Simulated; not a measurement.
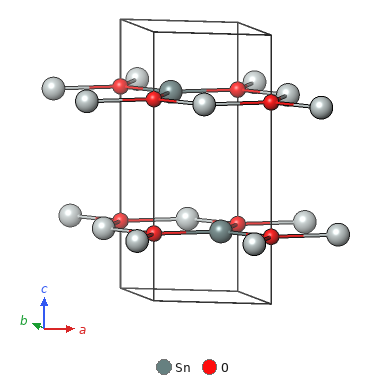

The crystal in a ball-and-stick representation, seen slightly off an axis. The conventional unit cell is drawn as a box. Bonds that leave the box are completed with the atoms at their other ends, in fainter colours. Cell: a = 3.90 Å, b = 3.90 Å, c = 8.73 Å, α = 90.00°, β = 90.00°, γ = 120.00°.

It goes back to a random cell made by a generator, so it need not be a real form of the compound. Earlier steps of the study may have refined or changed the cell and positions. The program was used for an electronic-structure calculation on it.

**Caption:**

The stoichiometry is SnO. The atoms follow space group P6_3/mmc (No. 194); the Bravais lattice is primitive hexagonal. Counting shared atoms by their share gives 2 Sn, 2 O, or 4 atoms. The coordination shell of Sn holds three O in a trigonal planar arrangement at about 2.3 Å. O is coordinated by three Sn in a trigonal planar arrangement at about 2.3 Å. The contacts within bonding distance build SnO layers parallel to (001).

Results below were computed with DFT PBE, scalar-relativistic, plane waves, PAW; the settings were plane waves up to 420 eV, a 12×12×4 grid in reciprocal space, Gaussian smearing of 0.01 eV, no spin polarisation.

**What is the band gap, if any?**

A semiconductor at this level, with a gap of 0.12 eV, indirect.

**What are the atomic charges by Bader's partition?**

Sn +1.24 e; O -1.24 e.

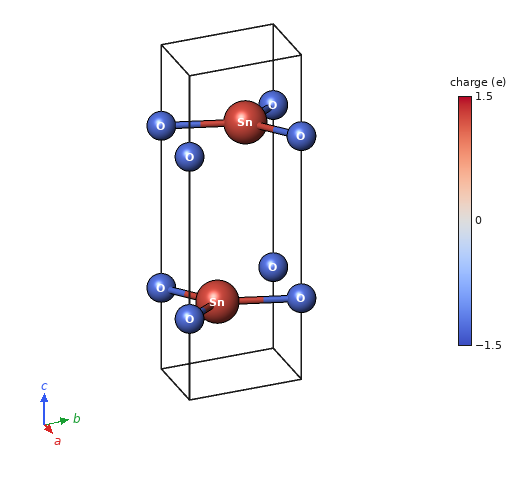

The atoms coloured by those charges. The run's cell of 4 atoms is drawn.

**Is this an equilibrium geometry for the method given?**

Yes. All forces vanish to within 0.01 eV/Å. The pressure is 0.0 GPa, close to zero.

Time and hardware: the PBE single point behind this (4 atoms in its input) needed 49 s of wall time on one thread of Intel Xeon Platinum 8488C (Sapphire Rapids), with a peak memory of 0.57 GiB. The command was `dft run input.yaml --threads 1 --pin off --max-ram 2048MiB --backend cpu --events-out ev --progress --plain --runs-dir out`. The host was shared, so the time is rough. The program was a development build.
